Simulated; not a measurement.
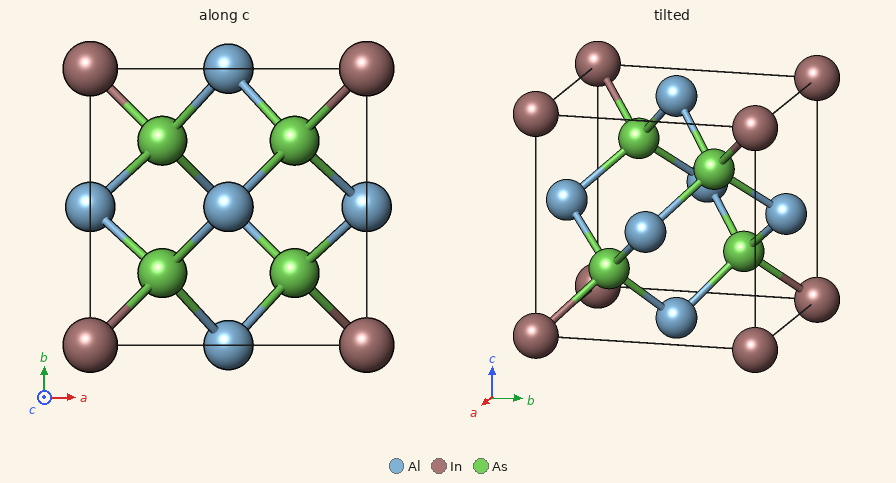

Crystal structure, ball-and-stick style, seen along the c axis and slightly off an axis. Thin lines show the conventional unit cell, with boundary atoms drawn in all their periodic places.

Al$_{3}$InAs$_{4}$, space group P-43m (No. 215), a = 5.84 Å, b = 5.84 Å, c = 5.84 Å, α = 90.00°, β = 90.00°, γ = 90.00°.

Setup: DFT PBE, scalar-relativistic, plane waves, PAW; a 420 eV plane-wave basis, 6×6×6 k-mesh, Gaussian smearing of 0.02 eV, no spin polarisation.

**Is the electronic structure metallic or gapped?**

A semiconductor at this level, with a gap of 1.16 eV on the k-mesh (the true edges may lie between mesh points, so the gap can be somewhat smaller).

The initial geometry was a structure type filled with these elements by a generator (whether the compound takes this form wasn't checked). This is the structure after a relaxation with DFT PBE, scalar-relativistic, plane waves, PAW.

Run time: the PBE cell relaxation behind this (8 atoms in its input) took 10 s of wall time on 4 threads of Intel Xeon Platinum 8375C (Ice Lake), with a peak memory of 0.65 GiB. The host was shared with other jobs. The program was a development build.
